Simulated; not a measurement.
Geometry relaxation, with input and output: Cu

System: Cu (3 atoms in the cell).
Method: DFT, PBE, all-electron LAPW, scalar-relativistic, no spin polarisation.

It belongs to a series of runs on one base structure; here: omega relaxed under pressure, LAPW. Figures and captions count atoms from 1; the log counts them from 0 in places.

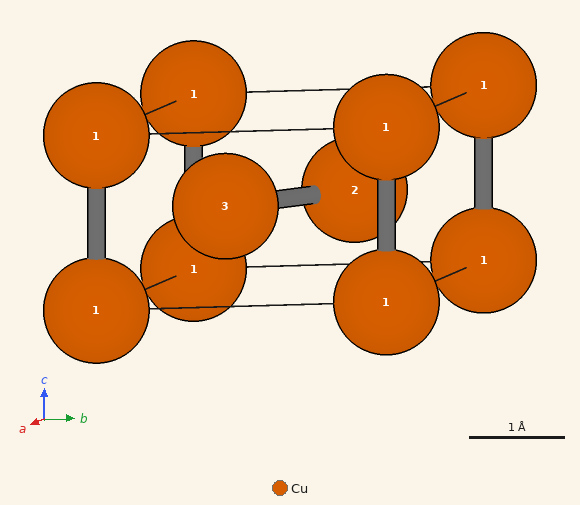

*The starting structure (ball-and-stick view of the cell of the calculation, seen slightly off an axis; atoms are numbered from 1 in the order of the input).*

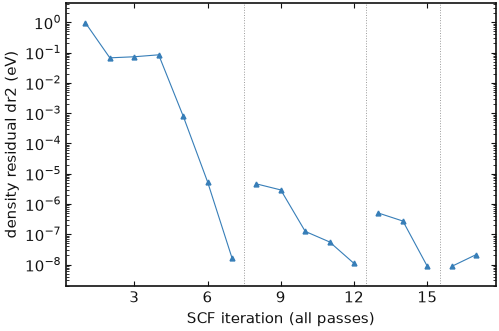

*Convergence of the self-consistent field: density residual dr2 against the SCF iteration. The dotted lines part the SCF passes of the relaxation: geometry steps, rejected trials and re-solves on a re-selected basis.*

The passes take 7, 5, 3 and 2 iterations.

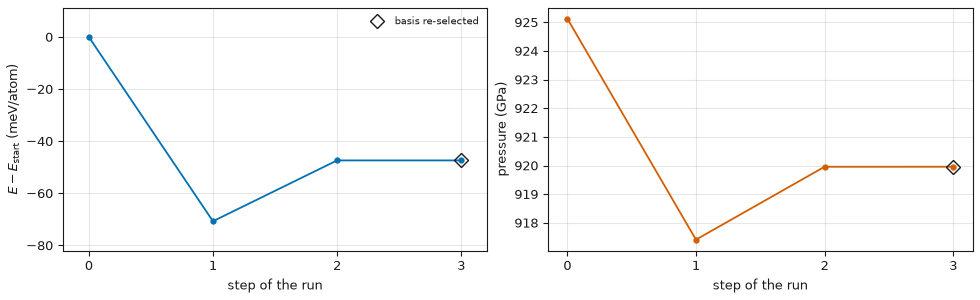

*Progress of the relaxation, step by step (the first geometry is step 0 here and step 1 in the log).*

The atoms keep their places relative to the cell (all moves are under 0.005 Å). The energy falls by 47.4 meV per atom in 2 geometry steps. All forces vanish by symmetry, so only the cell relaxes. Pressure: 925.13 GPa at the start and 919.96 GPa at the end. A last SCF at the same geometry on a re-selected plane-wave basis shifts the energy by next to nothing (0.0 meV per atom).

The input and output of the run follow.

**The input**
```yaml
crystal:
  lattice:
    - [3.108152384, 0.0, 0.0]
    - [-1.554076192, 2.6917389234, 0.0]
    - [0.0, 0.0, 1.8619632349]
  atoms:
    - { symbol: Cu, position: [0.0, 0.0, 0.0] }
    - { symbol: Cu, position: [0.3333333333, 0.6666666667, 0.5] }
    - { symbol: Cu, position: [0.6666666667, 0.3333333333, 0.5] }
kpoints:
  mp_grid: { grid: [12, 12, 16] }
scf:
  occupations: { method: fermi_dirac, width: 0.05 }
hamiltonian:
  xc: pbe
  pseudopotentials: { kind: all_electron, lapw: { basis_error: 0.0005 } }
output:
  forces: true
  stress: true
  eigenvalues: true
relax:
  f_tol: 0.005
  max_steps: 12
  cell: { p_target: 920.0, stress_tol: 0.46 }
```

Launch command:
```bash
dft run input.yaml --threads 1 --pin off --max-ram 3584MiB --backend cpu --events-out ev --progress --plain --runs-dir out
```

**The program's output**
```
The last accepted step is kept in [file] (removed where the run ends without a failure and the disk answers)
LAPW: plane waves up to 14.073 Å⁻¹, error target 5.0e-4 eV per atom; small_component_spin mean_spin; Cu in spheres of 0.870 Å, 25 of its electrons in bands, Dirac shells [] (how accurate: hamiltonian.pseudopotentials.lapw.basis_error, Limitations)
Engine: dft, aarch64-unknown-linux-gnu
Pseudopotentials: kind: all_electron
Pseudopotential: Cu, LAPW, valence charge 25, lapw/all_electron/scalar/gaussian/Cu, Koelling and Harmon's equation, gaussian nucleus
Functional definition: PBE
  parameter kappa = 0.804
  parameter beta = 0.06672455060314922
  exchange = pbe_x(kappa = kappa, mu = beta*pi^2/3)
  correlation = pbe_c(beta = beta)
Crystal: 3 atoms, lattice volume = 15.578 Å³
Basis set: ecut = 754.5880265855677 eV, 699 PW (Γ), exchange–correlation at level 2
Bands: 45, of which v1, the nominal top of the filled ones, is band 38 counted from 1 (37 counted from 0)
Symmetry: 24 space group operations
Space group: P6/mmm (ITA 191), of the structure as read, at distance tolerance 2.5e-5 Å
k-points: 171 of 2304
Non-local potential: Cu, projectors of the file, none
Initial density: superposition of atomic densities (chi_scale 0.1, normalization cell)
Initial wavefunctions: plane waves of lowest kinetic energy (no species holds an atomic orbital)
Functional: x = pbe(κ = 0.804, μ = 0.2195149727645171), c = pbe(β = 0.06672455060314922)
iter 1 solved again at ethr=1.28e-3 eV; its pass at ethr=1.00e-1 eV (dr2=9.63e-1 eV) is discarded
SCF iter   1: F=—  HF=-135077.052341 eV  |F-HF|=—  |Δ(HF+E_count)|=         —  Δρ=1.30e-1  dr2=9.65e-1  ethr=1.28e-3  ⟨swp⟩=2.0  Hψ=48812  notcnv=0
preconditioner: auto → none  [metal: Δε(μ)=0.028 eV  Ē_g=22.631 eV  σ=0.050 eV  W_gap=0.14  n_scr=8 (ndim 8)  ℏωp=54.0 eV  f_vac=0.000  D(μ)=0.63/eV (n_scr^D=6)  sad-step TF]
iter 2 solved again at ethr=8.95e-5 eV; its pass at ethr=1.28e-3 eV (dr2=6.71e-2 eV) is discarded
SCF iter   2: F=—  HF=-135076.189638 eV  |F-HF|=—  |Δ(HF+E_count)|=   8.63e-1  Δρ=2.79e-2  dr2=6.72e-2  ethr=8.95e-5  ⟨swp⟩=2.0  Hψ=39207  notcnv=0  defer=1
SCF iter   3: F=—  HF=-135075.950206 eV  |F-HF|=—  |Δ(HF+E_count)|=   2.39e-1  Δρ=3.25e-2  dr2=7.29e-2  ethr=8.95e-5  ⟨swp⟩=3.0  Hψ=23820  notcnv=0
SCF iter   4: F=—  HF=-135075.988935 eV  |F-HF|=—  |Δ(HF+E_count)|=         —  Δρ=2.25e-2  dr2=8.45e-2  ethr=8.95e-5  ⟨swp⟩=2.1  Hψ=21573  notcnv=0
the basis was enlarged: its passes take 276.6 KiB over the memory plan, 1 of 1 planned eigensolver slots
SCF iter   5: F=—  HF=-135075.924383 eV  |F-HF|=—  |Δ(HF+E_count)|=   6.46e-2  Δρ=2.43e-3  dr2=8.16e-4  ethr=8.95e-5  ⟨swp⟩=2.0  Hψ=21545  notcnv=0
SCF iter   6: F=—  HF=-135075.923835 eV  |F-HF|=—  |Δ(HF+E_count)|=   5.48e-4  Δρ=2.17e-4  dr2=5.46e-6  ethr=1.09e-6  ⟨swp⟩=2.0  Hψ=21822  notcnv=0
SCF iter   7: F=-135075.923834 eV  HF=-135075.923834 eV  |F-HF|=3.92e-8  |Δ(HF+E_count)|=   5.93e-7  Δρ=1.96e-5  dr2=1.68e-8  ethr=7.28e-9  ⟨swp⟩=2.2  Hψ=21867  notcnv=0
SCF 1 converged in 7 iterations: F = -135075.923834 eV  dr2 = 1.68e-8
relax step   1: F+E_penalty+E_count = -135075.92383406 eV  Δ(F+E_penalty+E_count) = +0.000e0 eV  max|allowed force component| = 5.181e-16 eV/Å  Δτ_max = 0.0000 Å  P = +925.131 GPa  Ω = 15.578 Å³  (7 SCF iters, accepted)
Crystal: 3 atoms, lattice volume = 15.615 Å³
Basis set: ecut = 753.3988227826169 eV, 699 PW (Γ), exchange–correlation at level 2
Initial density: handed on by an earlier stage of this run
Initial wavefunctions: those handed on with the density
iter 1 solved again at ethr=5.09e-9 eV; its pass at ethr=1.00e-1 eV (dr2=3.82e-6 eV) is discarded
SCF iter   1: F=—  HF=-135076.136050 eV  |F-HF|=—  |Δ(HF+E_count)|=         —  Δρ=3.01e-4  dr2=4.63e-6  ethr=5.09e-9  ⟨swp⟩=5.0  Hψ=45044  notcnv=0
preconditioner: auto → none  [metal: Δε(μ)=0.004 eV  Ē_g=23.120 eV  σ=0.050 eV  W_gap=0.02  n_scr=8 (ndim 8)  ℏωp=54.0 eV  f_vac=0.000  D(μ)=0.52/eV (n_scr^D=6)]
SCF iter   2: F=—  HF=-135076.136035 eV  |F-HF|=—  |Δ(HF+E_count)|=   1.46e-5  Δρ=1.94e-4  dr2=2.92e-6  ethr=5.09e-9  ⟨swp⟩=3.0  Hψ=24642  notcnv=0
iter 3 solved again at ethr=1.67e-10 eV; its pass at ethr=3.89e-9 eV (dr2=1.25e-7 eV) is discarded
SCF iter   3: F=—  HF=-135076.136026 eV  |F-HF|=—  |Δ(HF+E_count)|=   9.32e-6  Δρ=3.85e-5  dr2=1.25e-7  ethr=1.67e-10  ⟨swp⟩=2.0  Hψ=37967  notcnv=0
SCF iter   4: F=—  HF=-135076.136026 eV  |F-HF|=—  |Δ(HF+E_count)|=   8.67e-8  Δρ=2.44e-5  dr2=5.59e-8  ethr=1.67e-10  ⟨swp⟩=2.1  Hψ=21838  notcnv=0
SCF iter   5: F=-135076.136026 eV  HF=-135076.136026 eV  |F-HF|=2.16e-8  |Δ(HF+E_count)|=   2.87e-8  Δρ=1.11e-5  dr2=1.09e-8  ethr=7.45e-11  ⟨swp⟩=2.0  Hψ=21823  notcnv=0
SCF 2 converged in 5 iterations: F = -135076.136026 eV  dr2 = 1.09e-8
relax step   2: F+E_penalty+E_count = -135076.13602558 eV  Δ(F+E_penalty+E_count) = -2.122e-1 eV  max|allowed force component| = 4.318e-16 eV/Å  Δτ_max = 0.0000 Å  P = +917.412 GPa  Ω = 15.615 Å³  (5 SCF iters, accepted)
Crystal: 3 atoms, lattice volume = 15.602 Å³
Basis set: ecut = 753.7920039085274 eV, 699 PW (Γ), exchange–correlation at level 2
iter 1 solved again at ethr=2.46e-10 eV; its pass at ethr=1.00e-1 eV (dr2=1.85e-7 eV) is discarded
SCF iter   1: F=—  HF=-135076.065984 eV  |F-HF|=—  |Δ(HF+E_count)|=         —  Δρ=9.59e-5  dr2=5.03e-7  ethr=2.46e-10  ⟨swp⟩=5.0  Hψ=43379  notcnv=0
preconditioner: auto → none  [metal: Δε(μ)=0.004 eV  Ē_g=23.138 eV  σ=0.050 eV  W_gap=0.02  n_scr=8 (ndim 8)  ℏωp=54.0 eV  f_vac=0.000  D(μ)=0.52/eV (n_scr^D=6)]
SCF iter   2: F=—  HF=-135076.065983 eV  |F-HF|=—  |Δ(HF+E_count)|=   1.31e-6  Δρ=6.22e-5  dr2=2.74e-7  ethr=2.46e-10  ⟨swp⟩=3.0  Hψ=24659  notcnv=0
iter 3 solved again at ethr=1.17e-11 eV; its pass at ethr=2.46e-10 eV (dr2=8.75e-9 eV) is discarded
SCF iter   3: F=-135076.065982 eV  HF=-135076.065982 eV  |F-HF|=3.54e-8  |Δ(HF+E_count)|=   9.87e-7  Δρ=8.25e-6  dr2=8.75e-9  ethr=1.80e-11 (applied; sched 1.17e-11)  ⟨swp⟩=2.0  Hψ=39083  notcnv=0
SCF 3 converged in 3 iterations: F = -135076.065982 eV  dr2 = 8.75e-9
relax step   3: F+E_penalty+E_count = -135076.06598211 eV  Δ(F+E_penalty+E_count) = +7.004e-2 eV  max|allowed force component| = 6.168e-16 eV/Å  Δτ_max = 0.0000 Å  P = +919.957 GPa  Ω = 15.602 Å³  (3 SCF iters, accepted)
iter 1 solved again at ethr=1.17e-11 eV; its pass at ethr=1.00e-1 eV (dr2=8.76e-9 eV) is discarded
SCF iter   1: F=—  HF=-135076.065982 eV  |F-HF|=—  |Δ(HF+E_count)|=         —  Δρ=8.24e-6  dr2=8.74e-9  ethr=3.61e-11 (applied; sched 1.17e-11)  ⟨swp⟩=3.1  Hψ=34735  notcnv=0
preconditioner: auto → none  [metal: Δε(μ)=0.004 eV  Ē_g=23.137 eV  σ=0.050 eV  W_gap=0.02  n_scr=8 (ndim 8)  ℏωp=54.0 eV  f_vac=0.000  D(μ)=0.52/eV (n_scr^D=6)]
SCF iter   2: F=-135076.065982 eV  HF=-135076.065982 eV  |F-HF|=8.08e-8  |Δ(HF+E_count)|=   3.00e-7  Δρ=1.09e-5  dr2=2.14e-8  ethr=2.66e-11 (applied; sched 1.17e-11)  ⟨swp⟩=3.0  Hψ=22761  notcnv=0
SCF 4 converged in 2 iterations: F = -135076.065982 eV  dr2 = 2.14e-8
relax step   4: F+E_penalty+E_count = -135076.06598182 eV  Δ(F+E_penalty+E_count) = +2.925e-7 eV  max|allowed force component| = 5.674e-16 eV/Å  Δτ_max = 0.0000 Å  P = +919.958 GPa  Ω = 15.602 Å³  stress off target by 2.56e-1 GPa  SCF on the basis re-selected at this cell (its energy is not comparable with the rows above)  (2 SCF iters)
basis re-selected at this cell: Δ(F+E_penalty+E_count) = +2.925e-7 eV, ΔP = +0.001 GPa vs the last step (what re-selecting the basis moved, after the strain that the cell walked since its last selection, with what the two solves' SCF thresholds leave and, on support functions, any second-order correction that the steps lacked; it is no measure of the basis error at this ecutwfc). This SCF's stress stands 2.56e-1 GPa from its target on what of the cell is left free (relax.cell.stress_tol is 4.60e-1 GPa) and its largest allowed force component is 5.67e-16 eV/Å (relax.f_tol is 5.00e-3 eV/Å): within both
SCF converged after 2 iterations
Free energy (F): -135076.065982 eV
Harris-Foulkes:  -135076.065982 eV  (|F-HF|=8.08e-8)
Internal energy: -135076.061790 eV  (E = F + TS)
E sigma→0 (E₀):  -135076.063886 eV
Entropy (-TS):   -0.004192 eV (-1.397 meV/atom)
Fermi energy:    44.506090 eV
--- Per-component energies (eV) ---
  E_band       = -15475.905057
  E_kinetic    = 137665.046347
  E_xc         = -5561.892601
  E_electrostatic = -267179.215536  (all electrons and nuclei)
  E_smearing   = -0.004192  (= −TS)
  E_closure    = 0.000000  (closes the sum)
  E_atoms      = -135091.597370  (free atoms, spherical and without spin; not in F)
  Σ components = -135076.065982   (vs F -135076.065982, Δ=0.00e0)
  Basis errors (estimates in eV, not in F): energy 1.8e-4 per atom: plane waves 1.6e-4 (8.8e-5 summed), levels above the bands 3.2e-176, relativity 5.7e-8, radial functions 1.5e-5, core shells 4.5e-7; eigenvalues (radial functions only) 4.4e-7; not estimated: angular momenta, meshes, grids; target (lapw.basis_error) 5.0e-4; muffin-tin radii Cu 0.871 Å
--- Forces (eV/Å), atoms counted from 1 ---
  atom   1  Cu    -0.00000000    -0.00000000     0.00000000
  atom   2  Cu     0.00000000    -0.00000000    -0.00000000
  atom   3  Cu     0.00000000     0.00000000     0.00000000
  max |Σ_I F_I| component: 7.40e-17 eV/Å
--- Stress (GPa, compression-positive) ---
      920.064923       0.000000      -0.000000
        0.000000     920.064923      -0.000000
       -0.000000      -0.000000     919.743990
  P = ⅓ Tr σ = 919.9579 GPa (9199.579 kbar)
--- Band table (eV; the first three rows and the last of 171) ---
  k-point 0: bands = ["-873.1831", "-873.1831", "-873.1595", "-873.0996", "-873.0996", "-873.0996", "-873.0996", "-873.0892", "-873.0892", "-72.6991", "-72.1059", "-72.0312", "-30.5010", "-30.5010", "-29.9747", "-29.9747", "-29.2174", "-28.8674", "-28.8674", "-28.8014", "-28.8010", "26.4450", "31.3176", "34.4169", "34.4169", "34.4370", "34.4370", "34.9266", "35.5523", "36.8543", "36.8543", "38.2704", "38.2704", "38.3521", "38.3521", "41.2817", "41.2817", "52.2726", "52.2726", "52.4049", "52.4049", "58.2741", "58.4354", "68.2165", "75.2796"]
  k-point 1: bands = ["-873.1831", "-873.1831", "-873.1595", "-873.0996", "-873.0996", "-873.0996", "-873.0996", "-873.0892", "-873.0892", "-72.6862", "-72.0993", "-72.0221", "-30.4931", "-30.4931", "-29.9598", "-29.9598", "-29.2728", "-28.8704", "-28.8704", "-28.8628", "-28.8541", "26.6420", "31.4854", "34.2614", "34.2614", "34.3331", "34.3331", "35.1597", "35.7201", "36.7909", "36.7909", "38.3161", "38.3161", "38.4082", "38.4082", "41.2041", "41.2041", "52.4598", "52.4598", "52.6101", "52.6101", "58.2546", "58.4459", "66.9633", "75.4450"]
  k-point 2: bands = ["-873.1831", "-873.1831", "-873.1595", "-873.0996", "-873.0996", "-873.0996", "-873.0996", "-873.0892", "-873.0892", "-72.6491", "-72.0808", "-71.9962", "-30.4706", "-30.4706", "-29.9163", "-29.9163", "-29.4295", "-29.0370", "-29.0045", "-28.8797", "-28.8797", "27.2144", "31.9593", "33.8223", "33.8223", "34.0419", "34.0419", "35.8378", "36.2212", "36.7043", "36.7043", "38.1967", "38.1967", "38.7144", "38.7144", "41.0164", "41.0164", "52.9955", "52.9955", "53.1945", "53.1945", "58.1084", "58.4708", "64.3932", "75.9403"]
  k-point 170: bands = ["-873.1831", "-873.1831", "-873.1595", "-873.0996", "-873.0996", "-873.0996", "-873.0996", "-873.0892", "-873.0892", "-72.0644", "-72.0644", "-71.9504", "-30.8996", "-30.4932", "-30.4932", "-29.9409", "-29.6734", "-29.6734", "-29.3617", "-29.3617", "-28.8656", "30.2700", "32.9608", "32.9608", "33.4210", "33.4210", "33.4597", "36.0590", "36.0590", "36.9505", "36.9505", "38.0783", "40.9749", "41.2062", "41.8267", "41.8267", "44.3743", "48.1014", "48.1014", "54.5888", "54.5888", "55.9596", "65.7854", "67.5220", "67.5220"]
--- Relaxed structure (3 steps of the walk, 3 accepted, 1 SCFs on fresh bases) ---
  F+E_penalty+E_count = -135076.06598182 eV   max|allowed force component| = 5.674e-16 eV/Å   (the final SCF, on the basis selected at the relaxed cell)
  cell:  # Å, volume = 15.6025 Å³
    - [3.1102063233647224, -1.278319469439061e-33, 0.0]
    - [-1.5551031616823612, 2.6935176870448485, 4.5964463521331354e-20]
    - [0.0, 3.179511223951868e-20, 1.8624511157763495]
  atoms:
    - { symbol: Cu, position: [-8.174329685101112e-36, -7.957725430029879e-36, 0.0] }
    - { symbol: Cu, position: [0.3333333333333333, 0.6666666666666666, 0.4999999999999999] }
    - { symbol: Cu, position: [0.6666666666666665, 0.3333333333333333, 0.4999999999999999] }
```

**Trajectory as extended XYZ (Å, eV, eV/Å), 4 frames, from step=1 to step=4**
```
3
Lattice="3.1082 0.0000 0.0000 -1.5541 2.6917 0.0000 0.0000 0.0000 1.8620" Properties=species:S:1:pos:R:3:forces:R:3 step=1 energy=-135075.92383 pressure_GPa=925.13
Cu    0.0000    0.0000    0.0000    0.0000   0.0000   0.0000
Cu    0.0000    1.7945    0.9310    0.0000   0.0000   0.0000
Cu    1.5541    0.8972    0.9310    0.0000   0.0000   0.0000
3
Lattice="3.1110 0.0000 0.0000 -1.5555 2.6942 0.0000 0.0000 0.0000 1.8629" Properties=species:S:1:pos:R:3:forces:R:3 step=2 energy=-135076.13603 pressure_GPa=917.41
Cu    0.0000    0.0000    0.0000    0.0000   0.0000   0.0000
Cu    0.0000    1.7962    0.9315    0.0000   0.0000   0.0000
Cu    1.5555    0.8981    0.9315    0.0000   0.0000   0.0000
3
Lattice="3.1102 0.0000 0.0000 -1.5551 2.6935 0.0000 0.0000 0.0000 1.8625" Properties=species:S:1:pos:R:3:forces:R:3 step=3 energy=-135076.06598 pressure_GPa=919.96
Cu    0.0000    0.0000    0.0000    0.0000   0.0000   0.0000
Cu    0.0000    1.7957    0.9312    0.0000   0.0000   0.0000
Cu    1.5551    0.8978    0.9312    0.0000   0.0000   0.0000
3
Lattice="3.1102 0.0000 0.0000 -1.5551 2.6935 0.0000 0.0000 0.0000 1.8625" Properties=species:S:1:pos:R:3:forces:R:3 step=4 energy=-135076.06598 pressure_GPa=919.96
Cu    0.0000    0.0000    0.0000    0.0000   0.0000   0.0000
Cu    0.0000    1.7957    0.9312    0.0000   0.0000   0.0000
Cu    1.5551    0.8978    0.9312    0.0000   0.0000   0.0000
```

**Results in brief**

| quantity | value |
| --- | --- |
| outcome | converged |
| space group (tolerance 0.01 Å) | P6/mmm (191) |
| electrons in bands (core shells apart) | 75 |
| free energy | −135076.0660 eV |
| Fermi energy | 44.506 eV |
| pressure | 919.96 GPa |
| final volume | 15.60 Å³ |
| largest force (length of the vector) at the end | under 0.001 eV/Å |
| final cell | a = 3.110 Å, b = 3.110 Å, c = 1.862 Å, α = 90.00°, β = 90.00°, γ = 120.00° |
| hardware | 1 thread of Arm Neoverse V1, 24 GiB of memory available, shared host |
| wall time | 6.5 min |
| peak memory | 1.1 GiB |

**Remarks**

The cell was relaxed to the target pressure of the input; what is minimised is then the enthalpy E + pV.
